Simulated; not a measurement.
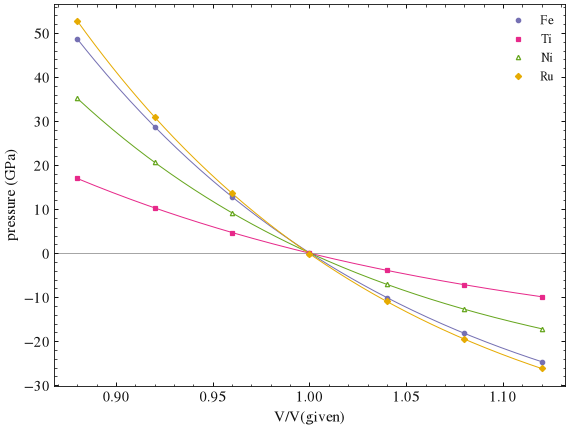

The picture above shows the pressure against V/V(given), with one curve for each element, for Fe, Ni, Ru and Ti (all in space group Fm-3m (No. 225)).

Method: plane-wave DFT, scalar-relativistic PAW made under PBE with cores redone for the functional, no dispersion; the given relaxed cell is scaled uniformly, energy at zero smearing counts from the unscaled cell, pressure at the given Fermi-Dirac smearing is positive in compression. Level: PBE, no spin polarisation.

| setting | value |
| --- | --- |
| wave cutoff | 420 eV |
| smearing width | 0.1 eV |

Settings that differ: Fe: k mesh 26×26×26; Ti: k mesh 22×22×22; Ni: k mesh 25×25×25; Ru: k mesh 23×23×23; V(given) differs: Fe 10.28 Å³/atom, Ti 17.42 Å³/atom, Ni 10.85 Å³/atom, Ru 13.85 Å³/atom.

Q: Order the curves by fitted bulk modulus, smallest first.

A: Ti 108, Ni 203, Fe 286, Ru 306 GPa.

Q: For Fe: read off the course of the pressure.

A: It falls from 48.63 GPa at V/V(given) 0.88 to −24.65 GPa at 1.12, and changes sign near 1.00.

Q: For Ti: read off the course of the pressure.

A: It falls from 16.95 GPa at V/V(given) 0.88 to −9.90 GPa at 1.12, and changes sign near 1.00.

Q: For Ni: what does the pressure do across the range?

A: It falls from 35.14 GPa at V/V(given) 0.88 to −17.17 GPa at 1.12, and changes sign near 1.00.

Note: held non-magnetic: a magnetic state may lie lower (Fe, Ni).

Run times: 28 timed runs behind this (PBE equation of state) took 3.5 to 8.9 s of wall time each (median 5.6 s), on one thread (processor not recorded). The program was a development build.
